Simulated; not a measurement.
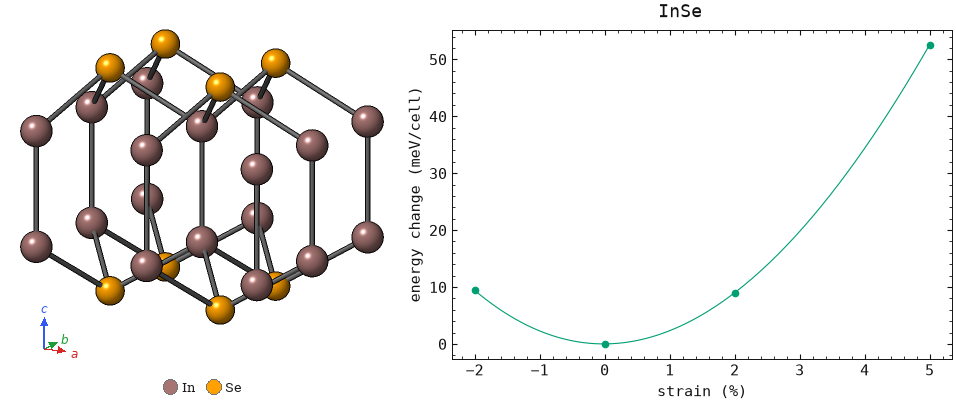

The plot gives the computed energy change against strain for InSe (a slab or sheet, periodic in two directions). The slab (repeated in the plane, vacuum cut away) is drawn beside the plot.

Structure:
```
CELL_PARAMETERS angstrom
4.02700 0.00000 0.00000
-2.01350 3.48750 0.00000
0.00000 0.00000 34.00000
ATOMIC_POSITIONS crystal
In 0.00000 0.00000 0.54111
In 0.00000 0.00000 0.45889
Se 0.33333 0.66667 0.57921
Se 0.33333 0.66667 0.42079
```

Computed with an electronic-structure code: a free-standing sheet under strain in its plane, atoms relaxed at each strain, energy counts from the given unstrained cell, the sheet is isolated along c, plane waves with PAW datasets, Γ-centred k mesh. Level: PBE with D3(BJ), no spin polarisation.

wave cutoff 420 eV; k mesh 12×12×1; occupations Gaussian; smearing width 0.02 eV; boundary isolated; strain kind along x.

Question: Does the undistorted structure sit at the bottom of the curve?

Answer: Yes: the energy rises on both sides of the starting structure, which is therefore a minimum along this path.

Keep in mind: xc potential rough in thin density.

Time and hardware: 4 timed runs behind this (inputs of 4 atoms) took 35 s to 5.6 min of wall time each, on 2 threads of Intel Xeon Platinum 8488C (Sapphire Rapids) or Intel Xeon at 2.5 GHz (Skylake/Cascade Lake). The hosts were shared, so the times are rough. The program was a development build.
